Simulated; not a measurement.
**Perovskite KNbO3, cell of 5 atoms**

What do PBEsol, HSE06 and r²SCAN give for the perfect crystal in this cell, and at what cost?

Program: an electronic-structure code, PAW, plane waves. These are calculated values, not measurements.

## Step 1: The system as built

5 atoms (1 K, 1 Nb, 3 O); a = 3.986 Å, b = 3.986 Å, c = 3.986 Å, α = 90.00°, β = 90.00°, γ = 90.00°.

The runs, in order: (2) PBEsol single point at a 6×6×6 mesh, on 7 threads of Arm Neoverse-V2; (3) HSE06 single point at a 6×6×6 mesh, on 7 threads of Arm Neoverse-V2; (4) r²SCAN single point at a 6×6×6 mesh, on 7 threads of Arm Neoverse-V2.

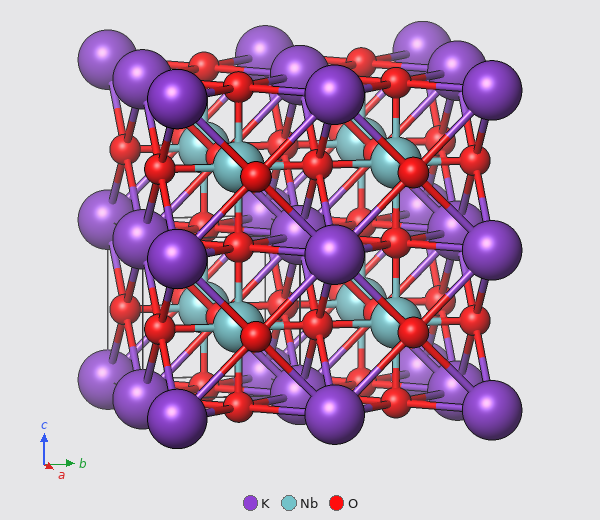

Start, viewed slightly off an axis; potassium purple, niobium teal, oxygen red. 2×2×2 cells are drawn. Atoms on faces are repeated.

Structure file:

```
CELL_PARAMETERS angstrom
3.98648 0.00000 0.00000
0.00000 3.98648 0.00000
0.00000 0.00000 3.98648
ATOMIC_POSITIONS crystal
K 0.00000 0.00000 0.00000
Nb 0.50000 0.50000 0.50000
O 0.50000 0.50000 0.00000
O 0.00000 0.50000 0.50000
O 0.50000 0.00000 0.50000
```

## Step 2: PBEsol single point

in.yaml

```yaml
crystal:
  lattice:
    - [3.986480, 0.000000, 0.000000]
    - [0.000000, 3.986480, 0.000000]
    - [0.000000, 0.000000, 3.986480]
  atoms:
    - { symbol: K, position: [0.000000, 0.000000, 0.000000] }
    - { symbol: Nb, position: [0.500000, 0.500000, 0.500000] }
    - { symbol: O, position: [0.500000, 0.500000, 0.000000] }
    - { symbol: O, position: [0.000000, 0.500000, 0.500000] }
    - { symbol: O, position: [0.500000, 0.000000, 0.500000] }
kpoints:
  mp_grid: { grid: [6, 6, 6] }
  band_path: { path: [VBM, CBM], npoints: 2 }
hamiltonian:
  xc: pbesol
scf:
  occupations: { method: fermi_dirac, width: 0.01 }
output:
  forces: true
  eigenvalues: true
  stress: true
  populations: true
```

The run is started by

```sh
$ dft run in.yaml --threads 7 --pin off --max-ram 13300MiB --runs-dir r --events-out ev --progress --plain
```

The log of this run was not kept. Its report gave:

```csv
item,value
plane waves,1237
k points,20
bands,25
electrons,40
SCF iterations,7
free energy (eV),-7699.2991
E at zero smearing (eV),-7699.2991
Fermi energy (eV),9.195
largest force (eV/Å),0.000 on atom 1
pressure (GPa),0.00
```

Wall time 1.1 s (7 threads of Arm Neoverse-V2, shared host); peak memory 0.53 GiB.

Spacing of the frontier levels at a 6×6×6 mesh: 1.53 eV (8.430 to 9.956 eV).

Between the zone's band edges, which the band path joins, the gap is 1.526 eV.

## Step 3: Single point with HSE06

in.yaml, as its differences from that of step 2:

```diff
@@ -15,3 +15,3 @@
 hamiltonian:
-  xc: pbesol
+  xc: hse06
 scf:
@@ -21,3 +21,2 @@
   eigenvalues: true
-  stress: true
   populations: true
```

The run is started by

```sh
$ dft run in.yaml --threads 7 --pin off --max-ram 13300MiB --runs-dir r --events-out ev --progress --plain
```

From the report of the run (the log itself wasn't saved):

```csv
item,value
plane waves,1237
k points,20
bands,25
electrons,40
SCF iterations,12
outer exchange loops,2
free energy (eV),-7799.8319
E at zero smearing (eV),-7799.8319
Fermi energy (eV),8.923
largest force (eV/Å),0.000 on atom 1
```

It took 7.2 min on 7 threads of Arm Neoverse-V2, shared host; peak memory 3 GiB.

Top filled level 7.498 eV, lowest empty level 10.343 eV: 2.85 eV apart at a 6×6×6 mesh.

Between the zone's band edges, which the band path joins, the gap is 2.846 eV.

## Step 4: Single point with r²SCAN

in.yaml, as its differences from that of step 3:

```diff
@@ -15,3 +15,3 @@
 hamiltonian:
-  xc: hse06
+  xc: r2scan
 scf:
```

The run is started by

```sh
$ dft run in.yaml --threads 7 --pin off --max-ram 13300MiB --runs-dir r --events-out ev --progress --plain
```

Only the run's report was kept, not its log:

```csv
item,value
plane waves,1575
k points,20
bands,25
electrons,40
SCF iterations,7
free energy (eV),-7817.8950
E at zero smearing (eV),-7817.8950
Fermi energy (eV),9.186
largest force (eV/Å),0.000 on atom 1
```

Run time: 2 s. Hardware: 7 threads of Arm Neoverse-V2, shared host; peak memory 0.65 GiB.

Top filled level 8.201 eV, lowest empty level 10.165 eV: 1.96 eV apart at a 6×6×6 mesh.

Between the zone's band edges, which the band path joins, the gap is 1.964 eV.

## Step 5: Outcome

| level | time | top filled to lowest empty (eV) | gap over the zone (eV) | energy (eV/atom) | pressure (GPa) |
| --- | --- | --- | --- | --- | --- |
| PBEsol | 1.1 s (7 CPU threads) | 1.53 | 1.53 | -1539.8598 | 0.00 |
| HSE06 | 7.2 min (7 CPU threads) | 2.85 | 2.85 | -1559.9664 | - |
| r²SCAN | 2 s (7 CPU threads) | 1.96 | 1.96 | -1563.5790 | - |

**In words.** At the same k points, PBEsol gives a spacing 1.32 eV smaller and r²SCAN gives a spacing 0.88 eV smaller than the 2.85 eV of HSE06.
